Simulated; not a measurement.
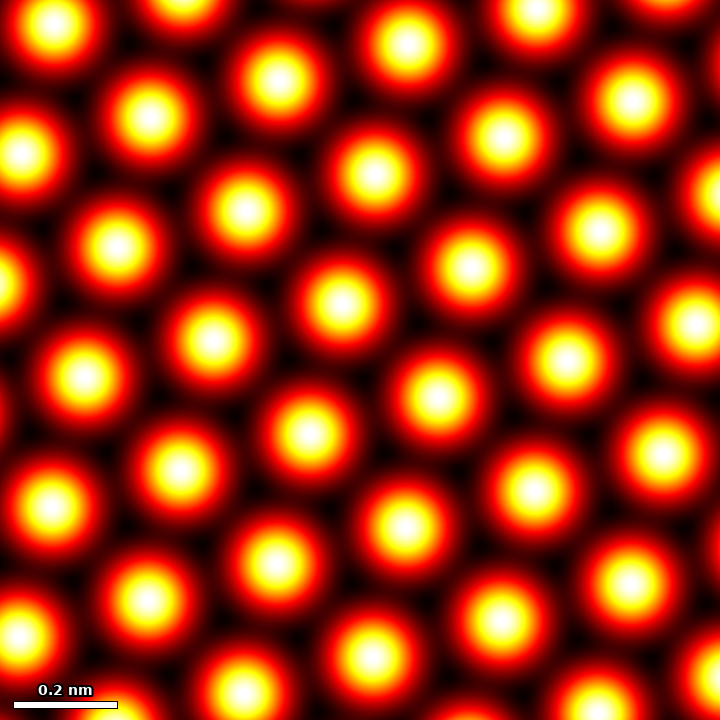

HAADF-like image of Al (Im-3m, No. 229) along [111]. Simulation: incoherent imaging, intensity Z^1.7 per atom, probe width 1.26 Å, thin sample. The display is stretched by a gamma of 0.8; percentages refer to the linear signal. Model: the input geometry of a calculation; the starting structure was generated, so it need not be a known form of this composition.

**Describe what the image shows.**

The columns repeat on a hexagonal net with a repeat of 2.60 Å (plane group p6mm). All columns are alike (Al). The shortest distance between visible columns is 2.60 Å in projection. Along the beam the structure repeats every 2.76 Å (by the cell; the image doesn't show it).

Run time: the run behind this took 0.84 s of wall time on 2 threads of Arm Neoverse V2. The host was shared, so the time is rough. The program was a development build.
